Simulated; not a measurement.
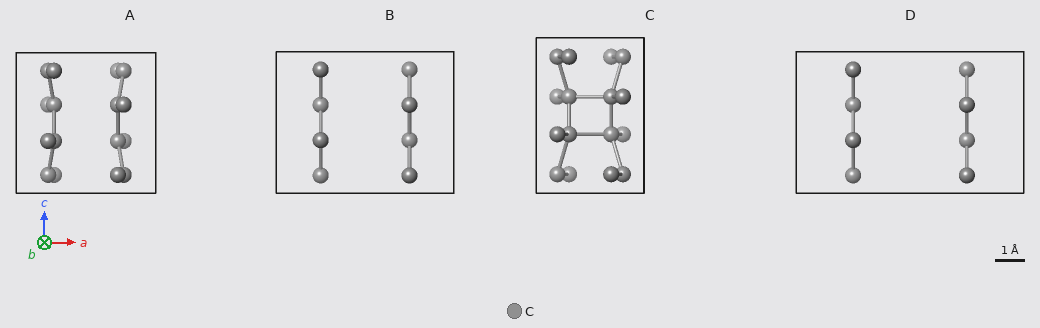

4 geometries from one relaxation of solid C (a generated structure, set up in Ccce) (coarse preliminary run), in shuffled order. The picture is a ball-and-stick view of the conventional cell (2 times the calculation's cell), seen along the b axis. Lengths and directions refer to the drawn axes.

All numbers below come from an electronic-structure code, DFT PBE, scalar-relativistic, plane waves, PAW. (plane-wave cutoff 420 eV; k-point mesh 6 × 6 × 4; occupations gaussian; smearing width 0.1 eV; no spin polarisation; cell and atoms relaxed; force threshold 0.04 eV/Å; at most 70 steps)

Put them in the order of the run, from the start to the converged end.

Answer. C, A, B, D. They are steps 0, 6, 17, 33, at +13.901 eV per cell of the calculation, +4.738 eV per cell of the calculation, +0.528 eV per cell of the calculation relative to the last. The largest moves relative to the cell, 0.44 Å, are those of C atoms. Cell: a 3.767 → 7.954 Å (+111.1 %), b 4.045 → 4.269 Å (+5.6 %), c 5.424 → 4.936 Å (−9.0 %). Volume +102.8 %. Some distances before and after: C–C 1.562 → 4.040 Å, C–C 1.975 → 4.164 Å, C–C 1.559 → 1.422 Å, C–C 1.414 → 1.425 Å. Near contacts open: C–C (1.56 → 4.04 Å). Among the angles between lasting bonds that change: C–C–C 135.9° → 120.0°, C–C–C 104.7° → 120.0°, C–C–C 110.7° → 120.0°. The space group (tolerance 0.01 Å) goes from Ccce (No. 68) to Fmmm (No. 69). The energy falls by 13.901 eV per cell of the calculation in 28 accepted moves (33 points after the start). The largest force component goes from 4.4 to 0.0016 eV/Å. Pressure: 75.43 GPa at the start and 0.08 GPa at the end. The SCF was repeated 5 times at an unchanged geometry on a basis and grid sized afresh for the cell, which shifted the energy by 1.375 eV per cell of the calculation at most.

The PBE cell relaxation behind this (8 atoms in its input) took 2 min of wall time on one thread of Arm Neoverse V1, with a peak memory of 0.36 GiB. Command: `dft run input.yaml --threads 1 --pin off --max-ram 2560MiB --backend cpu --events-out ev --progress --plain --runs-dir out`. The host was shared, so the time is rough. The program was a development build.
